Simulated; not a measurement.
## Geometry relaxation of SrHfN₂ (part 1 of 3)

The run: geometry relaxation of SrHfN₂ (Pmmn, 8 atoms in the cell). Method and program: DFT, r2SCAN+rVV10, plane waves, PAW, no spin polarisation.

The structure was built on a prototype by a generator; it need not be a known phase. The geometry comes from this level: PBEsol.

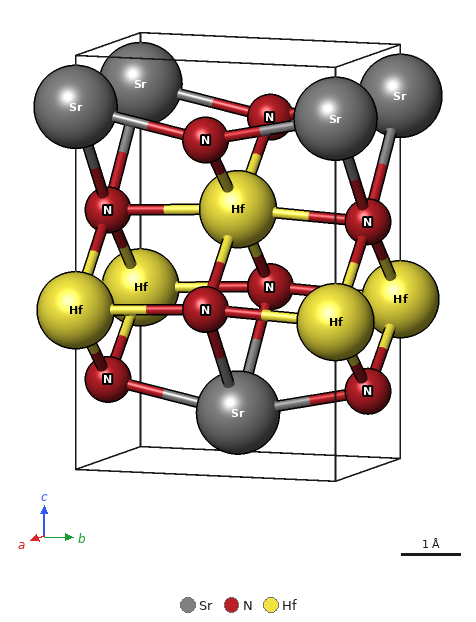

Figure 1. The starting structure (ball-and-stick view of the cell of the calculation, seen slightly off an axis). An atom can appear more than once, as a periodic image.

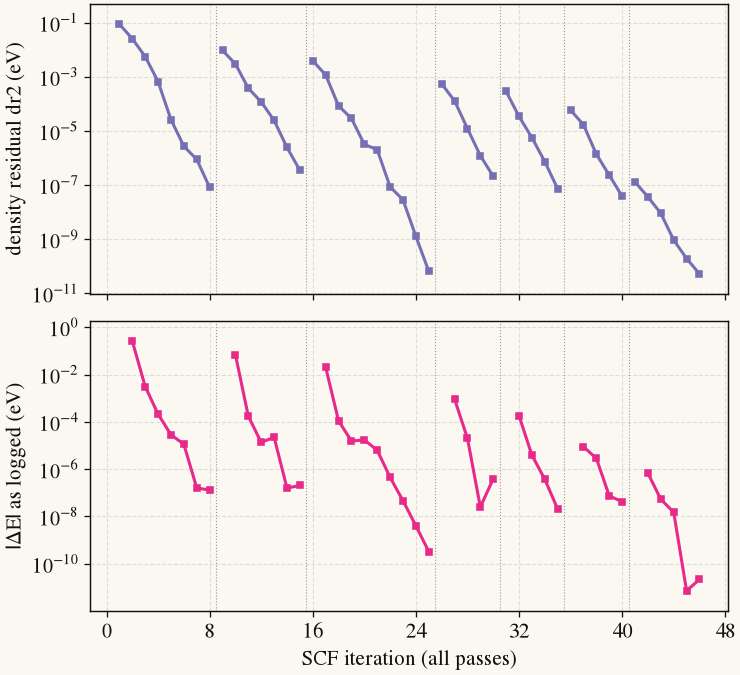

Figure 2. Convergence of the self-consistent field: density residual dr2 and size of the energy change against the SCF iteration. The dotted lines part the SCF passes of the relaxation: geometry steps, rejected trials and re-solves on a re-selected basis. The 7 passes take 5 to 10 iterations each, 46 in all.

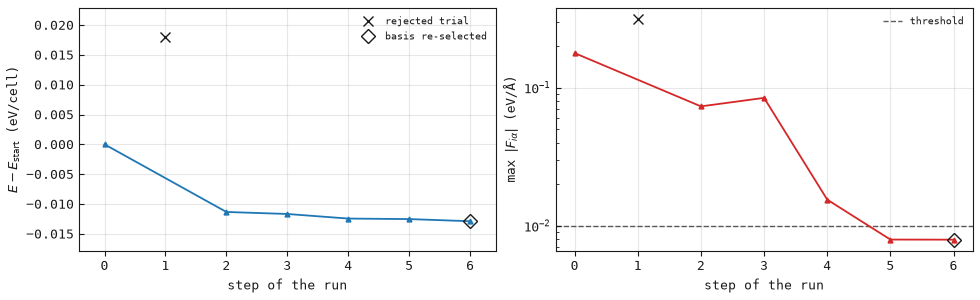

Figure 3. Progress of the relaxation, step by step (the first geometry is step 0 here and step 1 in the log).

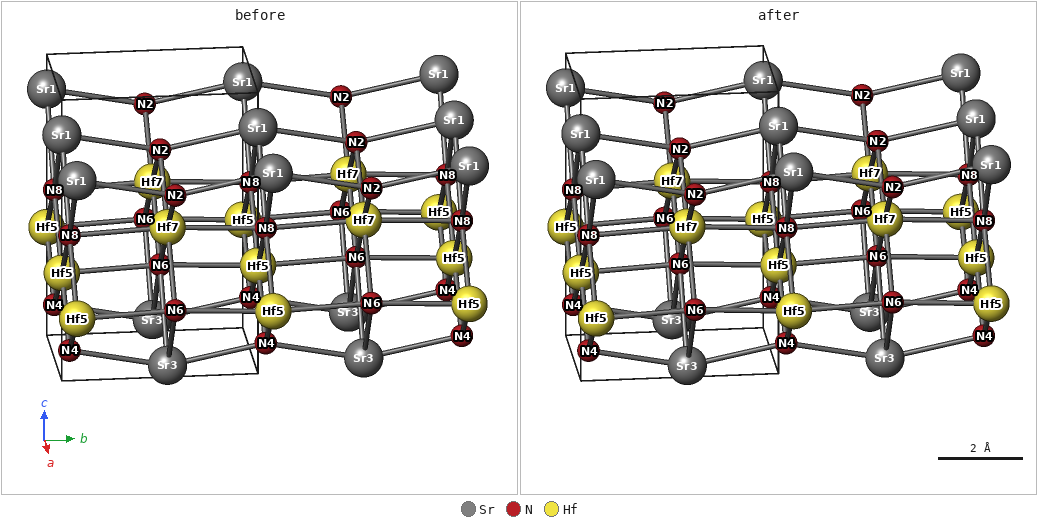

Figure 4. Before (left) and after (right) the relaxation, at one scale (ball-and-stick view of the cell of the calculation, repeated 2 × 2 × 1, seen at an oblique angle). After 5 geometry steps the energy has fallen by 12.5 meV per cell of the calculation. Largest force component: 0.18 eV/Å at the start, 0.0079 eV/Å at the end. The pressure goes from 2.07 to 0.01 GPa. The line search rejected the trial step at point 1 (counted from 0) and went back. The largest moves relative to the cell, 0.013 Å, are those of N6 and N8. Largest moves by element: N 0.013 Å, Sr 0.008 Å, Hf 0.002 Å. The drawn cell changes as follows: a 3.297 → 3.300 Å (+0.1 %), b 4.751 → 4.786 Å (+0.7 %), c 7.178 → 7.204 Å (+0.4 %); the volume changes by +1.2 %. Among the contacts that change: Sr1–N8 2.580 → 2.603 Å, Hf5–N6 2.378 → 2.397 Å, Sr1–N2 2.422 → 2.440 Å, N2–Hf7 2.161 → 2.168 Å. The space group stays Pmmn (No. 59). A last SCF at the same geometry on a re-selected plane-wave basis shifts the energy by −0.4 meV per cell of the calculation. (Atoms are counted from 1 in the order of the input.)

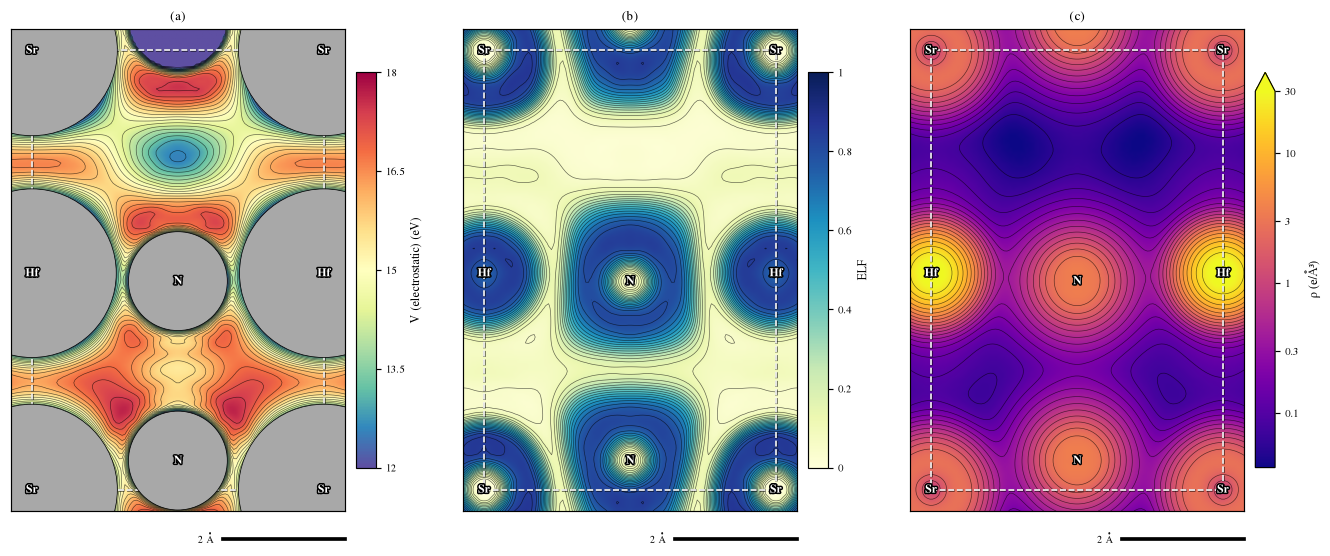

Figure 5. (a) electrostatic potential energy of an electron; (b) ELF; (c) valence charge density (pseudo) on the (100) plane of the conventional cell. Grey discs, where drawn, cover atomic cores. Sr–N (2.44 Å): ρ at the midpoint is about 0.33 e/Å³; the ELF peaks at about 0.80 in the valence shell of N, 0.7 Å from its nucleus, and drops to about 0.10 between the two atoms, as expected for two separate closed shells. Hf–N (2.40 Å): the density is about 0.39 e/Å³ at the midpoint; the ELF is about 0.15 at the midpoint. Away from the nuclei the density in this plane falls to 0.04 e/Å³ at its lowest. The strong features right at Sr and Hf lie inside the PAW spheres (semicore, d or f shells) and say nothing about bonding. Outside the cores the potential energy rises away from the atoms and is highest about 1.2 Å from the nearest atoms; outside the discs it spans about 5 eV, and its zero is arbitrary. In a PAW calculation such maps are meaningful between the atoms, not at the nuclei.

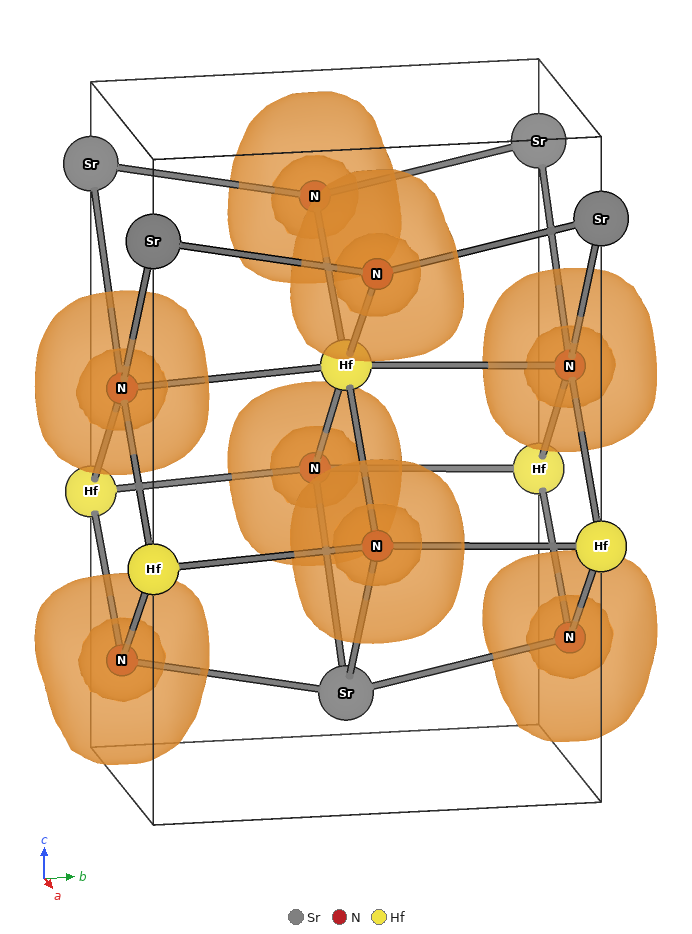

Figure 6. Isosurface of the ELF at 0.7 (orange), seen at an oblique angle. Core shells and regions of very low density are left out. Sticks mark near contacts. The outline is the cell set on symmetry axes. Along the contacts the grid gives the following. Hf–N (2.17 Å): the ELF peaks at about 0.80 in the valence shell of N, 0.7 Å from its nucleus, and drops to about 0.20 between the two atoms. Sr–N (2.44 Å): the ELF peaks at about 0.80 in the valence shell of N, 0.7 Å from its nucleus, and drops to about 0.10 between the two atoms, which marks a largely ionic contact.

The input that produced these results follows, with the program's output.

Input:
```yaml
crystal:
  lattice:
    - [3.2974573823, 0.0, 0.0]
    - [0.0, 4.7508353636, 0.0]
    - [0.0, 0.0, 7.17769339]
  atoms:
    - { symbol: Sr, position: [0.0, 0.0, 0.8759029888] }
    - { symbol: "N", position: [0.0, 0.5, 0.810100449] }
    - { symbol: Sr, position: [0.5, 0.5, 0.1240970112] }
    - { symbol: "N", position: [0.5, 0.0, 0.189899551] }
    - { symbol: Hf, position: [0.0, 0.0, 0.3846278343] }
    - { symbol: "N", position: [0.0, 0.5, 0.4006375263] }
    - { symbol: Hf, position: [0.5, 0.5, 0.6153721657] }
    - { symbol: "N", position: [0.5, 0.0, 0.5993624737] }
kpoints:
  mp_grid: { grid: [8, 6, 4] }
hamiltonian:
  xc: r2scan
  dispersion: rvv10
scf:
  occupations: { method: fermi_dirac, width: 0.03 }
relax:
  f_tol: 0.01
  cell: {}
  max_steps: 120
output:
  write_density: true
  write_potential: true
  elf: true
  volumetric_format: npy
```

Command:
```bash
dft run input.yaml --threads 4 --pin off --max-ram 4608MiB --backend cpu --events-out ev --progress --plain --runs-dir out
```

The program's output:
```
Engine: dft, aarch64-unknown-linux-gnu
Pseudopotentials: kind: paw
Pseudopotential: Sr, paw, valence charge 10, recommended cutoff 500 eV (meta_gga), Sr.paw
Pseudopotential: N, paw, valence charge 5, recommended cutoff 500 eV (meta_gga), N.paw
Pseudopotential: Hf, paw, valence charge 26, recommended cutoff 500 eV (meta_gga), Hf.paw
Functional definition: r2SCAN+rVV10
  parameter k0 = 0.174
  parameter k1 = 0.065
  parameter a1 = 4.9479
  exchange = r2scan_x(k0 = k0, k1 = k1, a1 = a1)
  correlation = r2scan_c + rvv10(11.95, 0.0093)
Crystal: 8 atoms, lattice volume = 112.443 Å³
Basis set: ecut = 500 eV, 2847 PW (Γ), exchange–correlation on 108×160×240 points (64 copies of the dense FFT grid, shifted against one another)
Bands: 56, of which v1, the nominal top of the filled ones, is band 46 counted from 1 (45 counted from 0)
Symmetry: 8 space group operations
Space group: Pmmn (ITA 59), of the structure as read, at distance tolerance 4.8e-5 Å
k-points: 60 of 192
Non-local potential: Sr, projectors of the file, l = 0: 3, l = 1: 2, l = 2: 2
Non-local potential: N, projectors of the file, l = 0: 2, l = 1: 2, l = 2: 1
Non-local potential: Hf, projectors of the file, l = 0: 3, l = 1: 2, l = 2: 2, l = 3: 3
PAW form: soft (Blöchl's): semilocal exchange-correlation on the pseudo side does not see the compensation charge
rVV10 density: all electrons in the spheres
PAW frozen core: Sr, regenerated for the run's functional (the file was generated under x = pbe(κ = 0.804, μ = 0.2195149727645171), c = pbe(β = 0.06672455060314922))
PAW frozen core: N, regenerated for the run's functional (the file was generated under x = pbe(κ = 0.804, μ = 0.2195149727645171), c = pbe(β = 0.06672455060314922))
PAW frozen core: Hf, regenerated for the run's functional (the file was generated under x = pbe(κ = 0.804, μ = 0.2195149727645171), c = pbe(β = 0.06672455060314922))
PAW one-centre angular grid: Sr, 302 points (default); XC on 160 Gauss nodes
PAW one-centre angular grid: N, 302 points (default); XC on 160 Gauss nodes
PAW one-centre angular grid: Hf, 974 points (default); XC on 160 Gauss nodes
Initial density: superposition of atomic densities (neutral atoms: chi_scale 0, normalization atom), corrected by the library's trained network
Initial wavefunctions: pseudopotential atomic-orbital guess
Functional: x = r2scan, c = r2scan + rvv10(b = 11.95, C = 0.0093); τ floored in thin density (d = 2e-4 eV/Å³)
SCF iter   1: F=—  HF=-40118.427059 eV  |F-HF|=—  |Δ(HF+E_count)|=         —  Δρ=9.06e-3  dr2=8.78e-2  dr2_τ=4.46e-1  ethr=1.77e-3  ⟨swp⟩=8.3  Hψ=15502  notcnv=0  defer=13
preconditioner: auto → Resta (q_TF=auto, 2.639 Å⁻¹)  ε∞=4.4  [insulator: Δε(μ)=1.172 eV  Ē_g=17.374 eV  σ=0.030 eV  W_gap=1.00  n_scr=38 (ndim 8)  ℏωp=32.1 eV  f_vac=0.000  D(μ)=0.00/eV (n_scr^D=0)  ε∞_Penn≈4.4]
SCF iter   2: F=—  HF=-40118.685297 eV  |F-HF|=—  |Δ(HF+E_count)|=   2.58e-1  Δρ=5.24e-3  dr2=2.56e-2  dr2_τ=2.31e-3  ethr=9.54e-5  ⟨swp⟩=3.0  Hψ=7236  notcnv=0  defer=247
SCF iter   3: F=—  HF=-40118.682184 eV  |F-HF|=—  |Δ(HF+E_count)|=   3.11e-3  Δρ=3.27e-3  dr2=5.60e-3  dr2_τ=9.59e-4  ethr=2.78e-5  ⟨swp⟩=2.0  Hψ=5048  notcnv=0  defer=247
SCF iter   4: F=—  HF=-40118.681973 eV  |F-HF|=—  |Δ(HF+E_count)|=   2.11e-4  Δρ=8.79e-4  dr2=6.65e-4  dr2_τ=1.54e-4  ethr=6.09e-6  ⟨swp⟩=3.0  Hψ=6713  notcnv=0  defer=247
SCF iter   5: F=—  HF=-40118.682002 eV  |F-HF|=—  |Δ(HF+E_count)|=   2.85e-5  Δρ=2.02e-4  dr2=2.62e-5  dr2_τ=3.50e-6  ethr=7.23e-7  ⟨swp⟩=2.0  Hψ=4892  notcnv=0  defer=247
SCF iter   6: F=—  HF=-40118.682013 eV  |F-HF|=—  |Δ(HF+E_count)|=   1.13e-5  Δρ=4.93e-5  dr2=2.73e-6  dr2_τ=2.91e-7  ethr=2.84e-8  ⟨swp⟩=2.0  Hψ=5754  notcnv=0  defer=247
SCF iter   7: F=—  HF=-40118.682013 eV  |F-HF|=—  |Δ(HF+E_count)|=   1.60e-7  Δρ=2.66e-5  dr2=8.86e-7  dr2_τ=1.35e-7  ethr=2.97e-9  ⟨swp⟩=2.0  Hψ=4986  notcnv=0  defer=247
SCF iter   8: F=-40118.682013 eV  HF=-40118.682013 eV  |F-HF|=5.12e-8  |Δ(HF+E_count)|=   1.31e-7  Δρ=7.71e-6  dr2=8.20e-8  dr2_τ=5.63e-9  ethr=1.09e-10  ⟨swp⟩=8.0  Hψ=25711  notcnv=0
SCF 1 converged in 8 iterations: F = -40118.682013 eV  dr2 = 8.20e-8
  greatest PAW one-centre occupation: 0.998 electrons in one spin orbital (limit 2), on the Hf atom at site 6 (counted from 0), in its partial waves of l = 3
relax step   1: F+E_penalty+E_count = -40118.68201278 eV  Δ(F+E_penalty+E_count) = +0.000e0 eV  max|allowed force component| = 1.779e-1 eV/Å  Δτ_max = 0.0000 Å  P = +2.069 GPa  Ω = 112.443 Å³  (8 SCF iters, dr2 threshold 1.00e-7 eV, accepted)
Crystal: 8 atoms, lattice volume = 115.559 Å³
Basis set: ecut = 500 eV, 2899 PW (Γ), exchange–correlation on 108×160×240 points (64 copies of the dense FFT grid, shifted against one another)
rVV10 density: all electrons in the spheres
Initial density: handed on by an earlier stage of this run
Initial wavefunctions: those handed on with the density
iter 1 solved again at ethr=9.89e-6 eV; its pass at ethr=3.10e-3 eV (dr2=9.10e-3 eV) is discarded
```

Run time: the r2SCAN+rVV10 relaxation behind this (8 atoms in its input) needed 1.8 min on 4 threads of Arm Neoverse V1, with a peak memory of 1 GiB. The host was shared, so the time is rough. The program was a development build.
